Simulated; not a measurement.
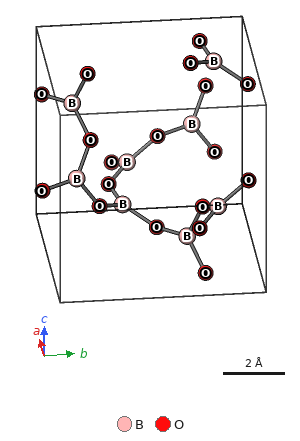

Normal modes of crystalline B2O3 (a generated structure), space group I2₁3 (No. 199), at the zone centre. A ball-and-stick model of the conventional cell (2 times the calculation's cell), seen from a free direction. Lengths and directions refer to the drawn axes.

All numbers below come from DFT PBE, scalar-relativistic, plane waves, PAW.

Input file:
```yaml
crystal:
  lattice:
    - [-3.4549949419, 3.4549949419, 3.4549949419]
    - [3.4549949419, -3.4549949419, 3.4549949419]
    - [3.4549949419, 3.4549949419, -3.4549949419]
  atoms:
    - { symbol: B, position: [0.6861596206, 0.6861596206, 0.6861596206] }
    - { symbol: B, position: [0.0, 0.8138403794, 0.5] }
    - { symbol: B, position: [0.5, 0.0, 0.8138403794] }
    - { symbol: B, position: [0.8138403794, 0.5, 0.0] }
    - { symbol: O, position: [0.7647624188, 0.75, 0.5147624188] }
    - { symbol: O, position: [0.5147624188, 0.7647624188, 0.75] }
    - { symbol: O, position: [0.75, 0.5147624188, 0.7647624188] }
    - { symbol: O, position: [0.25, 0.9852375812, 0.7352375812] }
    - { symbol: O, position: [0.9852375812, 0.7352375812, 0.25] }
    - { symbol: O, position: [0.7352375812, 0.25, 0.9852375812] }
basis:
  ecutwfc: 420
kpoints:
  mp_grid: { grid: [6, 6, 6] }
hamiltonian:
  xc: pbe
scf:
  occupations: { method: fixed }
output:
  eigenvalues: true
phonons:
  method: dfpt
  dielectric: true
  rigid_motions: translations
  eigenvectors: true
  qmesh: [2, 2, 2]
  temperatures: { t_max: 1000, t_step: 100 }
  qpath:
    path:
      - [[0.0, 0.0, 0.0], [0.5, -0.5, 0.5], [0.0, 0.0, 0.5], [0.0, 0.0, 0.0], [0.25, 0.25, 0.25], [0.5, -0.5, 0.5]]
      - [[0.25, 0.25, 0.25], [0.0, 0.0, 0.5]]
    npoints: 8
```

Launched with:
```bash
dft run input.yaml --threads 4 --pin off --max-ram 8192MiB --backend cpu --events-out ev --progress --plain --runs-dir out
```

Frequencies are those without the non-analytic (LO–TO) term.

Q: List the optical modes.

A: The calculation's cell holds 10 atoms, so there are 27 optical modes, in 11 levels. The optical modes span 7T + 2A + 2E. No level is unstable.

| level | symmetry | frequency (cm⁻¹) | activity |
| --- | --- | --- | --- |
| 1 | T | 116 | infrared- and Raman-active |
| 2 | T | 292 | infrared- and Raman-active |
| 3 | A | 400 | Raman-active |
| 4 | E | 454 | Raman-active |
| 5 | T | 522 | infrared- and Raman-active |
| 6 | T | 682 | infrared- and Raman-active |
| 7 | A | 701 | Raman-active |
| 8 | T | 916 | infrared- and Raman-active |
| 9 | T | 1261 | infrared- and Raman-active |
| 10 | E | 1313 | Raman-active |
| 11 | T | 1419 | infrared- and Raman-active |

The modes drawn as arrows (one member of each degenerate set), 6 of the levels:

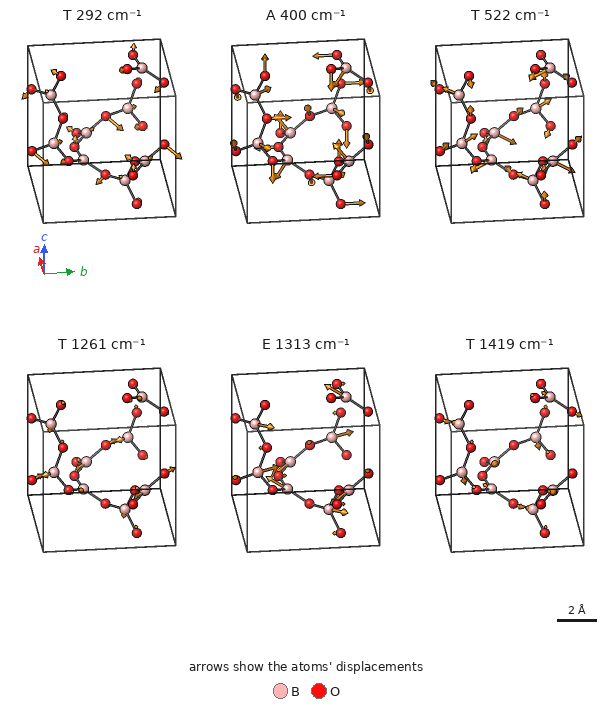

Timing: the PBE phonon run behind this took 6.3 min of wall time on 4 threads of Arm Neoverse V2, with a peak memory of 2.5 GiB. The host was shared with other jobs. The program was a development build.
